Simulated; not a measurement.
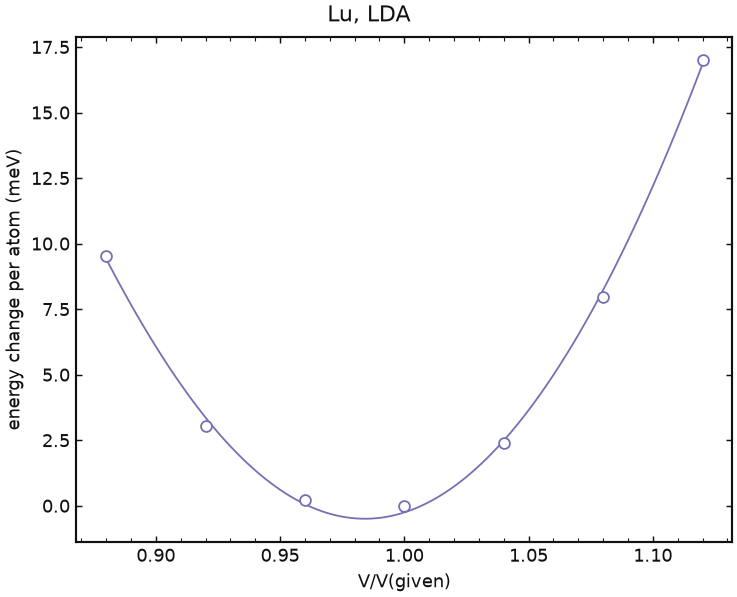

The plot gives the computed energy change per atom against V/V(given) for Lu, space group Fd-3m (No. 227).

Starting cell:
```yaml
crystal:
  lattice:
    - [0.00000, 3.44698, 3.44698]
    - [3.44698, 0.00000, 3.44698]
    - [3.44698, 3.44698, 0.00000]
  atoms:
    - { symbol: Lu, position: [0.12500, 0.12500, 0.12500] }
    - { symbol: Lu, position: [0.87500, 0.87500, 0.87500] }
```

Computed with an electronic-structure code: plane-wave DFT, scalar-relativistic PAW made under PBE with cores redone for the functional, no dispersion; the given relaxed cell is scaled uniformly, energy at zero smearing counts from the unscaled cell, pressure at the given Fermi-Dirac smearing is positive in compression. Level: LDA, no spin polarisation.

| setting | value |
| --- | --- |
| wave cutoff | 420 eV |
| smearing width | 0.1 eV |
| k mesh | 9×9×9 |

V(given) is 40.96 Å³/atom.

This calculation gives: equilibrium volume 40.31 Å³/atom and bulk modulus 7.36 GPa.

Now the level changes from LDA to PBEsol, each curve being scaled from that level's own relaxed cell. What happens?

The equilibrium volume rises from 40.31 to 45.88 Å³/atom (+14 %) and the bulk modulus rises from 7.36 to 11.10 GPa (+51 %).

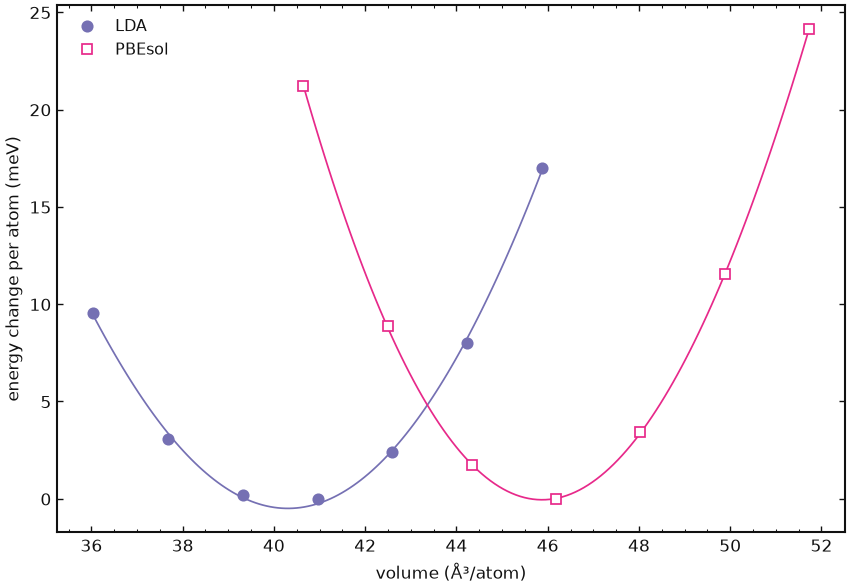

The two results together.

V0 and the bulk modulus come from third-order Birch–Murnaghan fits.

Run times: 14 timed runs behind this (inputs of 2 atoms) took 3 to 5.2 s of wall time each (median 4.1 s), on 2 threads (processor not recorded). The program was a development build.
